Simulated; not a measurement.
```
CELL_PARAMETERS angstrom
5.72757 0.00000 0.00000
4.29567 7.44032 0.00000
0.00000 0.00000 18.01481
ATOMIC_POSITIONS crystal
Al 0.00000 0.00000 0.05551
Al 0.50000 0.00000 0.05551
Al 0.00000 0.33333 0.05551
Al 0.50000 0.33333 0.05551
Al 0.00000 0.66667 0.05551
Al 0.50000 0.66667 0.05551
Al 0.16622 0.10860 0.18523
Al 0.66903 0.10819 0.18339
Al 0.16193 0.44727 0.18428
Al 0.66707 0.44783 0.18535
Al 0.16865 0.77679 0.18348
Al 0.66757 0.77371 0.18299
Al 0.83260 0.22201 0.31344
Al 0.33459 0.21844 0.31346
Al 0.83348 0.56209 0.31516
Al 0.32379 0.55928 0.31254
Al 0.83166 0.88948 0.31157
Al 0.33184 0.88937 0.31846
Al 0.99364 0.99547 0.45392
Al 0.51794 0.98746 0.45999
Al 0.99661 0.33736 0.44407
Al 0.49720 0.33418 0.43555
Al 0.99697 0.65944 0.48062
Al 0.49686 0.66154 0.44255
O 0.16283 0.11579 0.49069
H 0.87170 0.82651 0.40661
```

Computed without spin polarisation; PAW files of the earlier set (soft_1).

Method: DFT PBEsol, scalar-relativistic, plane waves, PAW.

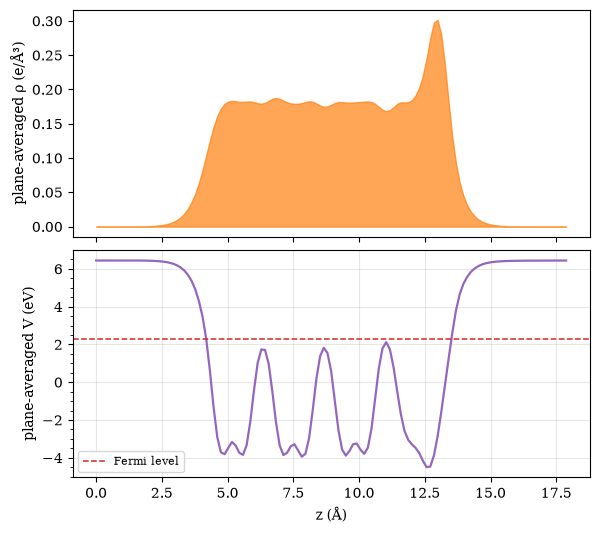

Al24HO (slab). Plane average of the electrostatic potential energy of an electron and of the valence pseudo-density across the slab.

> How far above the Fermi level of the calculation is the vacuum level?

4.2 eV.

> How thick is the slab, and how wide the vacuum?

The outermost nuclei are 7.8 Å apart, in 5 atomic planes; the rest of the cell's height, 10.2 Å, is vacuum.

Cost: the PBEsol relaxation behind this (26 atoms in its input) took 1.8 min of wall time on 2 threads of Arm Neoverse V2, with a peak memory of 0.97 GiB. Command: `dft run input.yaml --threads 2 --pin off --max-ram 5120MiB --backend cpu --events-out ev --progress --plain --runs-dir out`. The host was shared with other jobs. The program was a development build.
